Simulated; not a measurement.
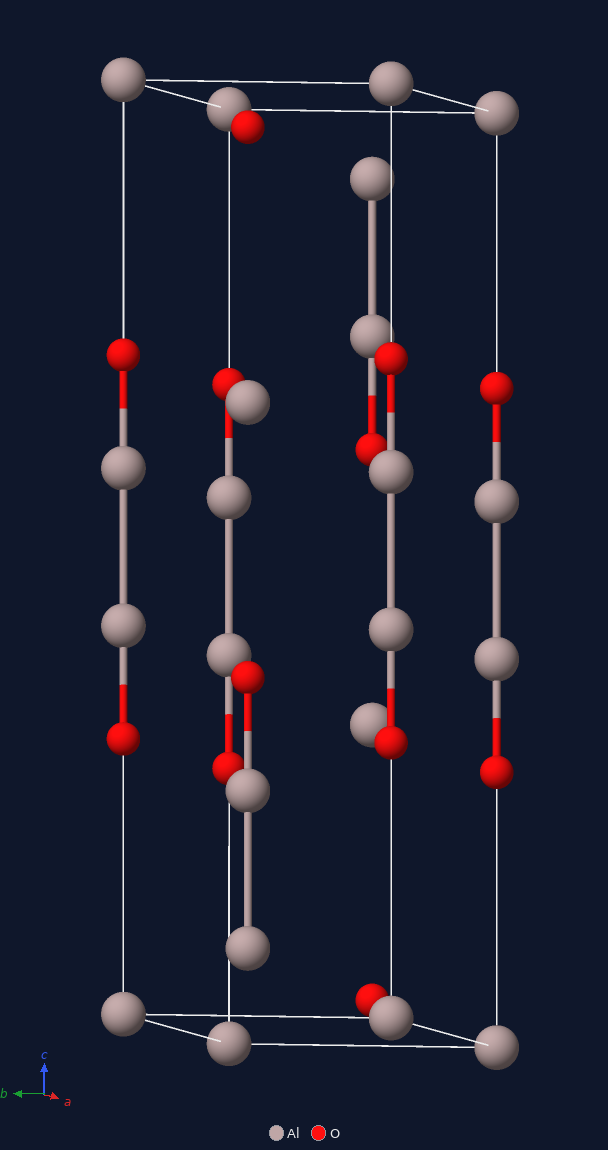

Drawn in the ball-and-stick manner and seen from a general direction. Thin lines show the conventional unit cell, with boundary atoms drawn in all their periodic places.

Al3O2, space group R-3m (No. 166), a = 4.26 Å, b = 4.26 Å, c = 14.87 Å, α = 90.00°, β = 90.00°, γ = 120.00°.

Run with DFT PBE, scalar-relativistic, plane waves, PAW and these settings: a basis cut at 420 eV, k-points about 0.15 Å⁻¹ apart, Gaussian smearing of 0.1 eV, no spin polarisation.

What is the electronic character?

Answer. No gap: in this calculation bands cross the Fermi level.

What is the computed pressure?

Answer. The computed pressure is 0.0 GPa, close to zero.

The model was built from a structure type filled with these elements by a generator (whether the compound takes this form wasn't checked). Earlier steps of the study may have refined or changed the cell and positions. A calculation with the program used it as input.

Timing: the PBE single point behind this (5 atoms in its input) took 87 s of wall time on one thread of Intel Xeon 6975P-C (Granite Rapids), with a peak memory of 0.68 GiB. The host was shared, and the program was a development build.
